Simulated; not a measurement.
Al (1 atom in the cell), run with an electronic-structure code.

```
crystal:
  lattice:
    - [0.0, 2.0614428907, 1.9390015549]
    - [2.0614428907, 0.0, 1.9390015549]
    - [2.0614428907, 2.0614428907, 0.0]
  atoms:
    - { symbol: Al, position: [0.0, 0.0, 0.0] }
kpoints:
  mp_grid: { grid: [17, 17, 17] }
scf:
  occupations: { method: fermi_dirac, width: 0.05 }
  max_iter: 5
hamiltonian:
  xc: pbe
  pseudopotentials: { kind: all_electron, datasets: crystal }
output:
  forces: true
  stress: true
  eigenvalues: true
  efg: { contact_densities: true }
```

Launched with:
```bash
dft run input.yaml --threads 1 --pin off --max-ram 2048MiB --backend cpu --events-out ev --progress --plain --runs-dir out
```

> Will this run converge, and how?

It converged, after 5 iterations. The residual falls at every step. The input holds an odd setting (too few SCF iterations), but it does no harm here.

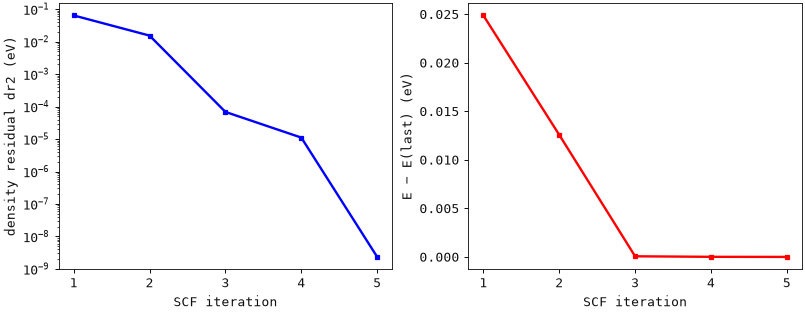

SCF iterations of a calculation: density residual dr2, Harris–Foulkes energy less its last value.

Timing: the run behind this took 16 s of wall time on one thread of Arm Neoverse V1, with a peak memory of 0.28 GiB. The host was shared, so the time is rough. The program was a development build.
